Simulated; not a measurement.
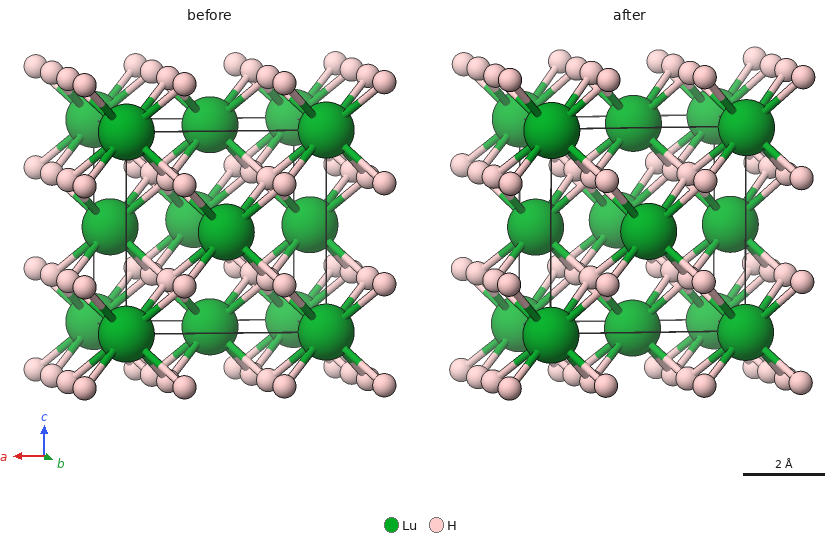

Left: a crystal of LuH₂ (built on the fluorite type). Right: the same structure after one change, at the same scale. The picture is a ball-and-stick view of the conventional cell (4 times the calculation's cell), seen from a free direction. Lengths and directions refer to the drawn axes.

These are results of DFT PBE, scalar-relativistic, plane waves, PAW, not measurements. (plane-wave cutoff 420 eV; k-point mesh 12 × 12 × 12; occupations gaussian; smearing width 0.05 eV; no spin polarisation)

Which change leads from the left to the right?

Answer. The cell is strained by +1.8 % along [0 2 3], +0.6 % along [1 3 −2], −2.6 % roughly along [3 −1 0] (volume −0.3 %) and atoms are displaced by up to 0.07 Å (root mean square over those that move 0.06 Å) relative to the cell: Lu 0.07 Å along [0 2 −1]. No relaxation follows.

And its effect?

Answer. The energy rises by 21.5 meV per atom. The pressure goes from 0.0 to 0.9 GPa. The principal stresses (compression positive) are 5.3 GPa along [2 −1 1], −0.1 GPa roughly along [1 1 −1], −2.4 GPa along [0 1 1]. The largest force is 0.82 eV/Å, on the Lu atom, roughly along [0 −2 1]. The forces point straight back along the displacements (cosine −0.98). Both are metals. Some distances before and after: H–Lu 2.174 → 2.033 to 2.282 Å. The space group (tolerance 0.01 Å) goes from Fm-3m (No. 225) to P1 (No. 1).

Of two timed runs behind this (PBE single point; inputs of 3 atoms), the shorter took 1.3 s of wall time and the longer 26 s, on 2 threads of Arm Neoverse V2. Launch command: `dft run input.yaml --threads 2 --pin off --max-ram 2662MiB --backend cpu --events-out ev --progress --plain --runs-dir out`. The hosts were shared with other jobs. The program was a development build.
